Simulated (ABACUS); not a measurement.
## Electronic-structure run, with input and output: TiP (part 2 of 2)

TiP (F-43m, 2 atoms in the cell); Kohn-Sham DFT of a periodic cell, LDA, SG15 ONCV 1.2 PBE, no spin polarisation (ABACUS 3.10.1); cutoff 1142.88 eV, 6×6×6 k-mesh, fermi-dirac of 0.05 eV. The structure was built on a prototype by a generator; it need not be a known phase. It belongs to a series of runs on one base structure; here: functional = LDA.

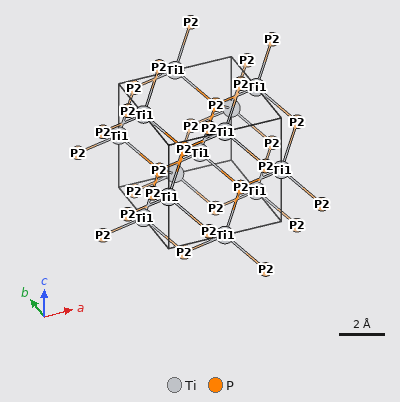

The input geometry (ball-and-stick view of the cell 4 times as large as that of the calculation, set on its symmetry axes, seen at an oblique angle; neighbours outside the cell are drawn fainter; atoms are numbered from 1 in the order of the input). An atom can appear more than once, as a periodic image.

## Log, continued
```
----------------------------------------------------------
 E_KohnSham     -128.4019721073      -1746.9984550969
 E_Harris       -129.3281358781      -1759.5995596609
 E_Fermi        0.5894378964         8.0197140080
----------------------------------------------------------

 PW ALGORITHM --------------- ION=   1  ELEC=   4--------------------------------

 Density error is 0.000437990235107
                          Error Threshold = 8.8776503269e-05
----------------------------------------------------------
     Energy           Rydberg                 eV
----------------------------------------------------------
 E_KohnSham     -128.4037794455      -1747.0230451940
 E_Harris       -128.5499672133      -1749.0120318134
 E_Fermi        0.5773970182         7.8558894563
----------------------------------------------------------

 PW ALGORITHM --------------- ION=   1  ELEC=   5--------------------------------

 Density error is 3.08760516012e-05
                          Error Threshold = 2.57641314769e-06
----------------------------------------------------------
     Energy           Rydberg                 eV
----------------------------------------------------------
 E_KohnSham     -128.4038975076      -1747.0246515110
 E_Harris       -128.3647089484      -1746.4914638095
 E_Fermi        0.5746661105         7.8187335506
----------------------------------------------------------

 PW ALGORITHM --------------- ION=   1  ELEC=   6--------------------------------

 Density error is 5.05313803299e-07
                          Error Threshold = 1.81623832948e-07
----------------------------------------------------------
     Energy           Rydberg                 eV
----------------------------------------------------------
 E_KohnSham     -128.4039017007      -1747.0247085618
 E_Harris       -128.4007395241      -1746.9816849410
 E_Fermi        0.5753401153         7.8279038560
----------------------------------------------------------

 PW ALGORITHM --------------- ION=   1  ELEC=   7--------------------------------

 Density error is 6.41909735035e-08
                          Error Threshold = 2.97243413705e-09
----------------------------------------------------------
     Energy           Rydberg                 eV
----------------------------------------------------------
 E_KohnSham     -128.4039018575      -1747.0247106952
 E_Harris       -128.4050052123      -1747.0397226065
 E_Fermi        0.5754539149         7.8294521790
----------------------------------------------------------

 PW ALGORITHM --------------- ION=   1  ELEC=   8--------------------------------

 Density error is 6.54004986838e-10
                          Error Threshold = 3.77593961785e-10
----------------------------------------------------------
     Energy           Rydberg                 eV
----------------------------------------------------------
 E_KohnSham     -128.4039018656      -1747.0247108053
 E_KS(sigma->0) -128.4032680798      -1747.0160877069
 E_Harris       -128.4038318046      -1747.0237575759
 E_band         -16.1042566875       -219.1096530043
 E_one_elec     -62.6527668321       -852.4346243821
 E_Hartree      34.6326224158        471.2010015372
 E_xc           -17.3369608421       -235.8814534549
 E_Ewald        -83.0455290356       -1129.8923883087
 E_entropy(-TS) -0.0012675716        -0.0172461968
 E_descf        0.0000000000         0.0000000000
 E_exx          0.0000000000         0.0000000000
 E_Fermi        0.5754291741         7.8291155629
----------------------------------------------------------

 charge density convergence is achieved
 final etot is -1747.0247108 eV
 EFERMI = 7.8291155629 eV
The vacuum level is 10.066791829 eV

 STATE ENERGY(eV) AND OCCUPATIONS    NSPIN == 1
 1/16 kpoint (Cartesian) = 0.0000 0.0000 0.0000 (938 pws)
       1       -49.4365     0.00925926
       2       -25.6172     0.00925926
       3       -25.6172     0.00925926
       4       -25.6172     0.00925926
       5       -3.14749     0.00925926
       6        5.23193     0.00925926
       7        5.23193     0.00925926
       8        5.23193     0.00925926
       9        8.33772    3.53875e-07
      10        8.33772    3.53875e-07
      11        11.4127    6.91493e-34
      12        12.8442    2.54714e-46
      13        12.8442    2.54714e-46
      14        12.8442    2.54714e-46
      15        15.2647    2.40997e-67
      16        15.2647    2.40997e-67
      17        15.2647    2.40997e-67
      18        20.2871        0.00000
      19        20.2871        0.00000

 2/16 kpoint (Cartesian) = 0.11785 0.11785 0.11785 (945 pws)
       1       -49.4359      0.0740741
       2       -25.6275      0.0740741
       3       -25.6187      0.0740741
       4       -25.6187      0.0740741
       5       -2.89721      0.0740741
       6        4.77765      0.0740741
       7        5.32861      0.0740741
       8        5.32861      0.0740741
       9        8.27539    9.84807e-06
      10        8.27539    9.84807e-06
      11        11.2283    2.21269e-31
      12        12.4682    3.75661e-42
      13        12.4682    3.75661e-42
      14        12.5837    3.73040e-43
      15        15.2034    6.56249e-66
      16        15.7109    2.56821e-70
      17        15.7109    2.56821e-70
      18        19.3041        0.00000
      19        19.3041        0.00000

 3/16 kpoint (Cartesian) = 0.23570 0.23570 0.23570 (951 pws)
       1       -49.4345      0.0740741
       2       -25.6479      0.0740741
       3       -25.6218      0.0740741
       4       -25.6218      0.0740741
       5       -2.32843      0.0740741
       6        4.01333      0.0740741
       7        5.47830      0.0740741
       8        5.47830      0.0740741
       9        8.38308    1.14284e-06
      10        8.38308    1.14284e-06
      11        9.56231    6.53604e-17
      12        11.5645    2.66035e-34
      13        11.5645    2.66035e-34
      14        13.1243    7.52611e-48
      15        15.9222    3.74999e-72
      16        16.1474    4.15070e-74
      17        16.1474    4.15070e-74
      18        19.7597        0.00000
      19        19.7597        0.00000

 4/16 kpoint (Cartesian) = 0.35355 0.35355 0.35355 (959 pws)
       1       -49.4339      0.0370370
       2       -25.6581      0.0370370
       3       -25.6233      0.0370370
       4       -25.6233      0.0370370
       5       -1.99621      0.0370370
       6        3.65652      0.0370370
       7        5.52327      0.0370370
       8        5.52327      0.0370370
       9        8.62960    4.12752e-09
      10        8.62960    4.12752e-09
      11        8.80129    1.33171e-10
      12        10.9582    2.45128e-29
      13        10.9582    2.45128e-29
      14        13.0202    3.01710e-47
      15        16.1707    1.30247e-74
      16        16.1707    1.30247e-74
      17        16.9858    1.08215e-81
      18        21.0003        0.00000
      19        21.0003        0.00000

 5/16 kpoint (Cartesian) = 0.0000 0.0000 0.23570 (940 pws)
       1       -49.4356      0.0555556
       2       -25.6275      0.0555556
       3       -25.6209      0.0555556
       4       -25.6209      0.0555556
       5       -2.81349      0.0555556
       6        4.67377      0.0555556
       7        5.36873      0.0555556
       8        5.36873      0.0555556
       9        7.95460     0.00417643
      10        8.49481    9.17518e-08
      11        11.7582    4.13819e-36
      12        11.7582    4.13819e-36
      13        11.8432    7.57074e-37
      14        12.9091    4.17460e-46
      15        14.6439    3.56708e-61
      16        16.3364    7.09536e-76
      17        16.3364    7.09536e-76
      18        17.9204        0.00000
      19        20.0916        0.00000

 6/16 kpoint (Cartesian) = 0.11785 0.11785 0.35355 (949 pws)
       1       -49.4345       0.222222
       2       -25.6426       0.222222
       3       -25.6246       0.222222
       4       -25.6243       0.222222
       5       -2.34600       0.222222
       6        4.15931       0.222222
       7        5.42973       0.222222
       8        5.53629       0.222222
       9        7.84019      0.0988541
      10        8.63605    2.17674e-08
      11        9.93574    1.11905e-19
      12        10.9554    1.55692e-28
      13        11.5257    1.73382e-33
      14        13.6699    4.11535e-52
      15        15.1774    3.31630e-65
      16        16.1666    8.47125e-74
      17        16.9317    1.91664e-80
      18        18.7655        0.00000
      19        20.1765        0.00000

[... levels at 10 further k points ...]

------------------------------------------------------------------------------------------
 TOTAL-FORCE (eV/Angstrom)
------------------------------------------------------------------------------------------
                       Ti1         0.0000000000         0.0000000000         0.0000000000
                        P1         0.0000000000         0.0000000000         0.0000000000
------------------------------------------------------------------------------------------

----------------------------------------------------------------
 TOTAL-STRESS (KBAR)
----------------------------------------------------------------
       -41.7082781870         0.0000000000        -0.0000000000
         0.0000000000       -41.7082781870        -0.0000000000
         0.0000000000        -0.0000000000       -41.7082781870
----------------------------------------------------------------
 TOTAL-PRESSURE: -41.708278 KBAR

 --------------------------------------------
 !FINAL_ETOT_IS -1747.0247108053167722 eV
 --------------------------------------------
```

## Standard output
```
ABACUS v3.10.1

               Atomic-orbital Based Ab-initio Computation at UStc

 dft_functional readin is: pz
 dft_functional in pseudopot file is: PBE
 Please make sure this is what you need
 dft_functional readin is: pz
 dft_functional in pseudopot file is: PBE
 Please make sure this is what you need

%%%%%%%%%%%%%%%%%%%%%%%%%%%%%%%%%%%%%%%%%%%%%%%%%%%%%%%%%%%%%%%%%%%%%%%%%%%%%%%%%%%%%%%%%%%%%%%%%%%%%%%%%
 Warning: the number of valence electrons in pseudopotential > 4 for Ti: [Ar] 3d2 4s2
 Pseudopotentials with additional electrons can yield (more) accurate outcomes, but may be less efficient.
 If you're confident that your chosen pseudopotential is appropriate, you can safely ignore this warning.
%%%%%%%%%%%%%%%%%%%%%%%%%%%%%%%%%%%%%%%%%%%%%%%%%%%%%%%%%%%%%%%%%%%%%%%%%%%%%%%%%%%%%%%%%%%%%%%%%%%%%%%%%

 UNIFORM GRID DIM        : 45 * 45 * 45
 UNIFORM GRID DIM(BIG)   : 45 * 45 * 45
 ---------------------------------------------------------
 Self-consistent calculations for electrons
 ---------------------------------------------------------
 SPIN    KPOINTS         PROCESSORS  THREADS
 1       16              4           4
 ---------------------------------------------------------
 Use plane wave basis
 ---------------------------------------------------------
 ELEMENT NATOM       XC
 Ti      1
 P       1
 ---------------------------------------------------------
 Initial plane wave basis and FFT box
 ---------------------------------------------------------
 -------------------------------------------
 SELF-CONSISTENT :
 -------------------------------------------
 START CHARGE      : atomic
 ITER       ETOT/eV          EDIFF/eV         DRHO
 DA1     -1.74468588e+03   0.00000000e+00   3.1854e-01
 DA2     -1.74485929e+03  -1.73411094e-01   8.2605e-01
 DA3     -1.74699846e+03  -2.13916267e+00   1.5092e-02
 DA4     -1.74702305e+03  -2.45900971e-02   4.3799e-04
 DA5     -1.74702465e+03  -1.60631693e-03   3.0876e-05
 DA6     -1.74702471e+03  -5.70508185e-05   5.0531e-07
 DA7     -1.74702471e+03  -2.13345174e-06   6.4191e-08
 DA8     -1.74702471e+03  -1.10070650e-07   6.5400e-10
----------------------------------------------------------------
 TOTAL-STRESS (KBAR)
----------------------------------------------------------------
       -41.7082781870         0.0000000000        -0.0000000000
         0.0000000000       -41.7082781870        -0.0000000000
         0.0000000000        -0.0000000000       -41.7082781870
----------------------------------------------------------------
 TOTAL-PRESSURE: -41.708278 KBAR
```

This output came from the following input.

## Input
```
INPUT_PARAMETERS
suffix              TiP
calculation         scf
basis_type          pw
pseudo_dir          ./
symmetry            1
dft_functional      pz
ecutwfc             84
pseudo_rcut         7
nspin               1
nbands              19
ks_solver           dav
smearing_method     fd
smearing_sigma      0.00367493
scf_thr             1e-08
scf_nmax            100
mixing_type         broyden
mixing_beta         0.7
cal_force           1
cal_stress          1
out_chg             1
out_pot             2
out_elf             1
```

## File STRU
```
ATOMIC_SPECIES
Ti 47.8670 Ti_ONCV_PBE-1.2.upf
P 30.9738 P_ONCV_PBE-1.2.upf

LATTICE_CONSTANT
7.4169235160

LATTICE_VECTORS
0.0000000000 0.7071067812 0.7071067812
0.7071067812 0.0000000000 0.7071067812
0.7071067812 0.7071067812 0.0000000000

ATOMIC_POSITIONS
Cartesian

Ti
0.0
1
0.7071067812 0.7071067812 0.7071067812 1 1 1

P
0.0
1
0.3535533906 0.3535533906 0.3535533906 1 1 1
```

## File KPT
```
K_POINTS
0
Gamma
6 6 6 0 0 0
```

Command:
```bash
OMP_NUM_THREADS=1 mpirun -np 4 abacus > log
```

## Results in brief

```csv
quantity,value
outcome,converged
space group (tolerance 0.01 Å),F-43m (216)
electrons treated,17
free energy,−1747.0247 eV
Fermi energy,7.829 eV
gap on the k-point mesh,none (metallic)
pressure,−4.17 GPa
largest force (length of the vector),under 0.001 eV/Å
hardware,"4 threads of Intel Xeon (Sapphire Rapids), 16 GiB of memory available, shared host"
```
